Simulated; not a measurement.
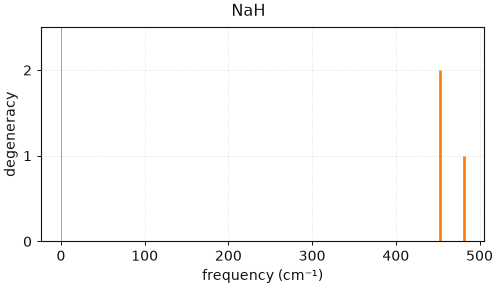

Plotted: zone-centre optical phonon frequencies (the three acoustic modes are left out) for NaH, space group P-6m2 (No. 187) (cell built by us, not taken from a database).

The given structure:
```cif
data_structure
_symmetry_space_group_name_H-M 'P 1'
_symmetry_Int_Tables_number 1
_cell_length_a 3.3103
_cell_length_b 3.3103
_cell_length_c 3.0248
_cell_angle_alpha 90.000
_cell_angle_beta 90.000
_cell_angle_gamma 120.000
_cell_volume 28.71
loop_
_atom_site_label
_atom_site_type_symbol
_atom_site_fract_x
_atom_site_fract_y
_atom_site_fract_z
_atom_site_occupancy
Na1 Na 0.33333 0.66667 0.50000 1
H1 H 0.66667 0.33333 0.00000 1
```

Computed with an electronic-structure code: harmonic phonon frequencies at the zone centre with atoms at rest in the given cell, without the long-range term of polar modes, the three translations left out, imaginary frequencies are negative; plane waves with PAW datasets, Γ-centred k mesh. Level: PBE, no spin polarisation.

wave cutoff 420 eV; k mesh 12×12×10; occupations fixed; pressure 0 GPa; phonon method linear response.

> Are there unstable modes?

No frequency is imaginary, so the structure is stable to these displacements (zone-boundary modes weren't tested here).

> Where does the highest mode lie?

The highest mode lies at 481.5 cm⁻¹ (without the field of polar modes).

The computed values:

```json
{"frequency (cm⁻¹)": "453.2"}
{"frequency (cm⁻¹)": "453.2"}
{"frequency (cm⁻¹)": "481.5"}
```

The PBE phonon run behind this needed 69 s (wall time) on one thread of Arm Neoverse V1, with a peak memory of 0.63 GiB. The command was `dft run input.yaml --threads 1 --pin off --max-ram 2560MiB --backend cpu --events-out ev --progress --plain --runs-dir out`. The host was shared with other jobs. The program was a development build.
